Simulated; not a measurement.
System: BeTe, space group F-43m (No. 216) (cell built by us, not taken from a database).

Starting cell:
```
CELL_PARAMETERS angstrom
0.00000 2.80360 2.80360
2.80360 0.00000 2.80360
2.80360 2.80360 0.00000
ATOMIC_POSITIONS crystal
Be 0.00000 0.00000 0.00000
Te 0.25000 0.25000 0.25000
```

Computed with an electronic-structure code: elastic stress-strain coefficients at zero temperature from small strains of the given cell, Voigt order xx yy zz yz xz xy, Cartesian axes of the cell vectors; plane waves with PAW datasets, Γ-centred k mesh. Level: PBEsol, spin-orbit.

```csv
setting,value
wave cutoff,420 eV
k mesh,8×8×8
occupations,fixed
ions,relaxed
strain amplitude,0.002
```

Predict the Young's modulus as a function of direction in the xy, xz and yz planes.

Over all directions E runs from 77 to 118 GPa, a ratio of 1.54. E is 77 GPa along x, y and z alike, and 118 GPa along the body diagonal x + y + z. The Hill averages are K = 60 GPa and G = 41 GPa, Poisson's ratio 0.22; K/G = 1.47.

Stiffness matrix C (GPa), Voigt order:
```csv
,xx,yy,zz,yz,xz,xy
xx,99.6,40.0,40.0,0.0,0.0,0.0
yy,40.0,99.6,40.0,0.0,0.0,0.0
zz,40.0,40.0,99.6,0.0,0.0,0.0
yz,0.0,0.0,0.0,50.2,0.0,0.0
xz,0.0,0.0,0.0,0.0,50.2,0.0
xy,0.0,0.0,0.0,0.0,0.0,50.2
```

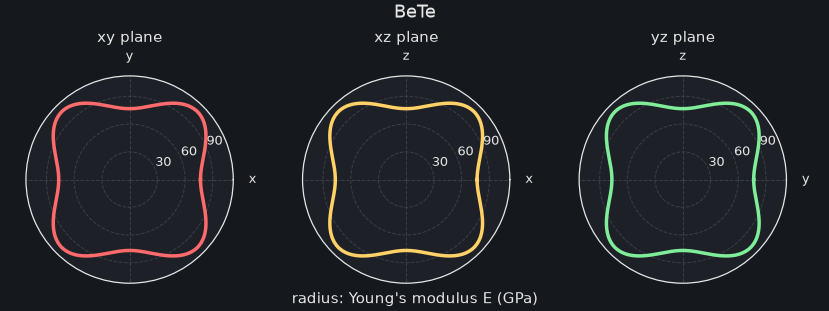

Cost: the PBEsol elastic-constant run with spin-orbit coupling behind this (2 atoms in its input) took 10 min on one thread of Intel Xeon at 2.5 GHz (Skylake/Cascade Lake), with a peak memory of 0.81 GiB. The command was `dft run input.yaml --threads 1 --pin off --max-ram 2560MiB --backend cpu --events-out ev --progress --plain --runs-dir out`. The host was shared, and the program was a development build.
